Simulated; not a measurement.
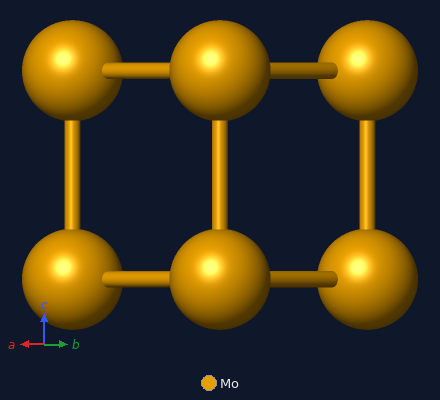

Mo (Pm-3m, No. 221): the geometry relaxed with DFT, LDA (PW92), plane waves (420 eV) with PAW, scalar-relativistic; the starting structure was generated, so it need not be a known form of this composition.

```
Mo
1.0
     2.55787    0.00000    0.00000
     0.00000    2.55787    0.00000
     0.00000    0.00000    2.55787
Mo
1
Direct
  0.00000 0.00000 0.00000
```

### What will a dark-field STEM-like image along [110] show? The image is simulated as a sum over atoms of Z^1.7, blurred by a 1.09 Å probe (no channelling). The probe carries 15 % of its weight in a tail 2.5 times as wide. The display is stretched by a gamma of 0.8; percentages refer to the linear signal. The speckle of an amorphous layer was added.

The columns repeat on a rectangular net of 1.81 × 2.56 Å (plane group p2mm). All columns are alike (Mo). The shortest distance between visible columns is 1.81 Å in projection. Along the beam the structure repeats every 3.62 Å (by the cell; the image doesn't show it).

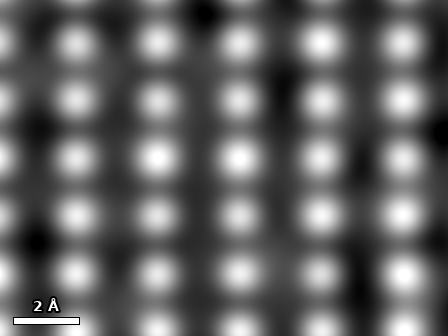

The simulated image.

Cost: the run behind this took 1.9 s of wall time on 2 threads (processor not recorded). The program was a development build.
